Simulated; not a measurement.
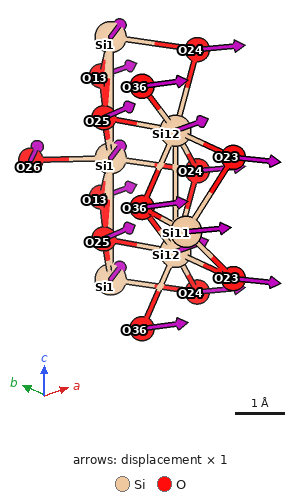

A relaxation of a wire of composition SiO$_{2}$. The starting structure is drawn; purple arrows show the displacements (the part carried along by the change of the cell is left out), at their true length.

Style: ball-and-stick. Shown: the atoms within 4.2 Å of the atom that moves most (axes of the 3 repeat of the cell, with the vacuum cut short), from a free direction.

Case: (6,6) tube.

Theory: DFT PBE, scalar-relativistic, plane waves, PAW. Set-up: plane-wave cutoff 420 eV; k-point mesh 1 × 1 × 17; occupations gaussian; smearing width 0.05 eV; no spin polarisation; cell relaxed at fixed a, b, alpha, beta, gamma; force threshold 0.02 eV/Å; at most 45 steps.

> What did the optimiser do to the structure, and how much energy did it gain?

The energy falls by 10.564 eV per cell of the calculation in 9 accepted moves (11 points after the start). Largest force component: 1.7 eV/Å at the start, 0.0073 eV/Å at the end. At 2 points the geometry stayed and the basis and grid were re-selected for the new cell (energy shift of 45.5 meV per cell of the calculation at most each time). The largest moves relative to the structure's centre, 1.05 Å, are those of 24 atoms (O13, O14, O15, O16 and others). Largest moves by element: O 1.05 Å, Si 0.99 Å. Along the periodic axis the drawn cell goes c 8.095 → 7.774 Å (−4.0 %). Some distances before and after: Si12–O23 1.932 → 2.911 Å, Si11–Si12 2.675 → 3.071 Å, Si11–O23 1.841 → 1.675 Å, Si12–Si12 2.698 → 2.591 Å. Near contacts open: Si12–O23 (1.93 → 2.91 Å), Si1–O24 (1.93 → 2.91 Å). Among the angles between lasting bonds that change: Si1–O25–Si12 102.5° → 117.7°, Si1–O25–Si1 99.2° → 89.0°, Si1–O13–Si1 94.3° → 101.4°.

Time and hardware: a run of the PBE cell relaxation behind this (36 atoms in its input) took 2.8 min of wall time on 8 threads of Intel Xeon 6975P-C (Granite Rapids), with a peak memory of 5.7 GiB. Command: `dft run input.yaml --threads 8 --pin off --max-ram 18432MiB --backend cpu --events-out ev --progress --plain --runs-dir out`. The host was shared, so the time is rough. The program was a development build.
